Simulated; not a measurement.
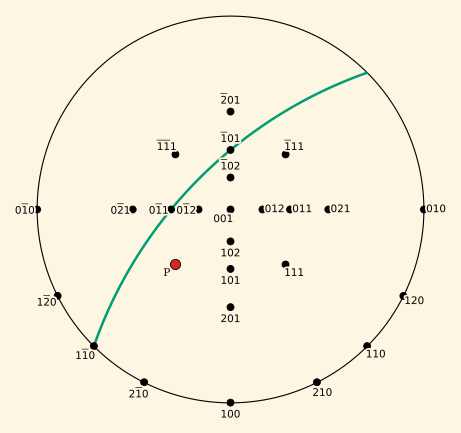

Stereographic projection of plane normals (upper hemisphere) centred on (0 0 1). Crystal: HoTl₃, the geometry relaxed with DFT, PAW plane waves, pbe; the starting structure was generated, so it need not be a known form of this composition. Symmetry computed with spglib at a tolerance of 0.002 Å; standard conventional cell.

a = 6.938 Å, b = 6.937 Å, c = 4.713 Å, α = 90.00°, β = 90.07°, γ = 90.00°.

Index the pole marked P.

Answer. P is (1 −1 1), 43.8° from the centre.

Which zone does the coloured great circle trace?

Answer. The zone [1 1 1]: its poles satisfy h + k + l = 0.

What is the angle between the normals of (2 −1 0) and (0 −1 0), and what are their d_hkl = 1/|g|?

Answer. 63.4°; d = 3.102 Å and 6.937 Å.

The run behind this (4 atoms in its input) took 4.7 min on 2 threads of Intel Xeon 6975P-C (Granite Rapids). The host was shared with other jobs. The program was a development build.
